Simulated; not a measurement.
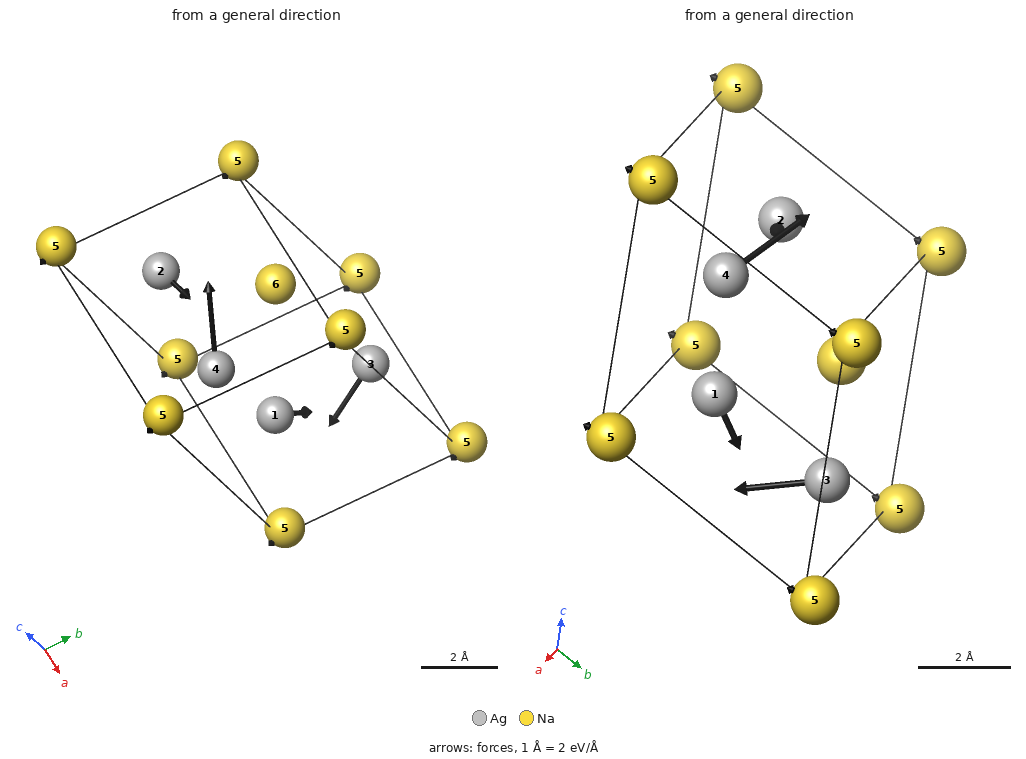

Drawn in the spheres-only manner and seen from two general directions. The parallelepiped is the cell (the run's own, in a reduced setting). The arrows are the computed forces on the atoms.

System: NaAg$_{2}$. Electronic-structure method: DFT, PAW plane waves, r2SCAN. Parameters: wavefunction cutoff 500 eV, k-points about 0.34 Å⁻¹ apart, Fermi-Dirac smearing of 0.1 eV, no spin polarisation.

Q: Do the forces show a relaxed structure?

A: No. The atoms still feel forces of up to about 3.9 eV/Å, far above a usual threshold of 0.01 to 0.03 eV/Å.

Q: On which atom is the force largest?

A: Ag4, about 3.9 eV/Å.

About the cell: it is a generated cell, made by putting these elements into a known structure type (the compound may or may not exist in this form), with the atoms shaken, and it is unrelaxed. The program was used for an electronic-structure calculation on it.

Run time: the run behind this (6 atoms in its input) took 2 min of wall time on one thread (processor not recorded). The program was a development build.
